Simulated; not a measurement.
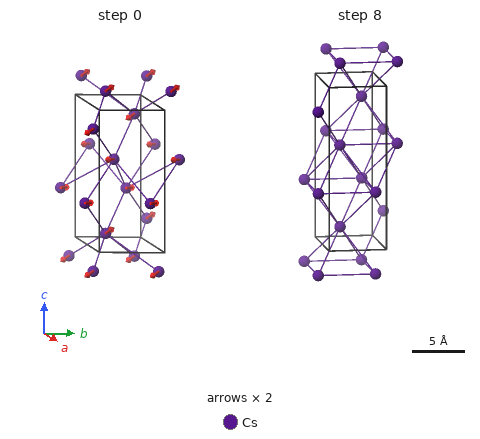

The structure of a crystal of Cs (built on the iodine_64 type) before (left) and after (right) a relaxation, at one scale. The red arrows give the displacements (the part carried along by the change of the cell is left out), 2 times their true length.

Style: ball-and-stick. Shown: the cell of the calculation, slightly off an axis.

Case: iodine type (Cmce, No. 64).

Level of theory: DFT r2SCAN, scalar-relativistic, plane waves, PAW. Settings: plane-wave cutoff 500 eV; k-point mesh 8 × 8 × 4; occupations gaussian; smearing width 0.1 eV; no spin polarisation; cell and atoms relaxed; force threshold 0.01 eV/Å; at most 80 steps.

Question: Summarise the run.

Answer: The run was cut off at its time limit before it had confirmed the relaxation, so the last structure need not be the relaxed one. After 8 geometry steps the energy has fallen by 140 meV per atom. Largest force component: 0.27 eV/Å at the start, 0.0019 eV/Å at the end. Pressure: 0.03 GPa at the start and 0.00 GPa at the end. The largest moves relative to the cell, 0.76 Å, are those of Cs atoms. The drawn cell changes as follows: a = b 6.297 → 5.547 Å (−11.9 %), c 14.163 → 16.262 Å (+14.8 %), γ 66.9° → 82.3°; the volume changes by −4.0 %. Some distances before and after: Cs–Cs 3.914 → 5.488 Å, Cs–Cs 6.297 → 5.547 Å, Cs–Cs 6.464 → 5.824 Å, Cs–Cs 6.364 → 5.832 Å. Bond angles that change, for instance: Cs–Cs–Cs 81.6° → 96.4°, Cs–Cs–Cs 167.0° → 179.7°, Cs–Cs–Cs 169.5° → 179.9°. The space group stays Cmce (No. 64).

Timing: the r2SCAN cell relaxation behind this (4 atoms in its input) was stopped at its time limit after 66 min of wall time on one thread (processor not recorded). The program was a development build.
